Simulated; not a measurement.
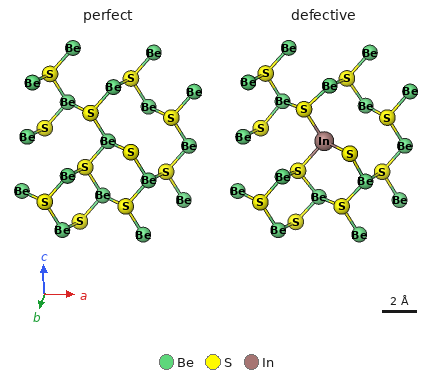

Left: perfect BeS. Right: the same region with one point defect, after relaxing the atoms in a supercell of 64 sites. A ball-and-stick model of the atoms within 6.0 Å of one point, in a slice 3.4 Å thick across the line of sight, seen from a free direction.

The calculation used DFT, PBEsol, PAW, plane waves. Settings: plane-wave cutoff 420 eV; k-point mesh 1 × 1 × 1; mesh shifted by (0.25, 0.25, 0.25); no spin polarisation. Fermi-Dirac smearing of 0.01 eV. A uniform background neutralises the charged cell. The axes drawn are those of the host's conventional cell.

> Which defect is it?

A beryllium atom is replaced by indium.

The charge state of the cell is +1.

> What does the relaxation do around it?

In the host the Be atom has 4 S at 2.09 Å; the In atom ends with 4 S at 2.39 Å. Of the host's atoms, a sulfur atom moves furthest from its site, by 0.32 Å.

Limits of the set-up: the cell is charged, on a uniform background, and energies carry no finite-size correction.

Run time: the PBEsol relaxation behind this (64 atoms in its input) took 23 s of wall time on 7 threads of Arm Neoverse V2. Command: `dft run in.yaml --threads 7 --pin off --max-ram 13300MiB --runs-dir r --events-out ev --progress --plain`. The machine was shared, so the time is rough. The program was a development build.
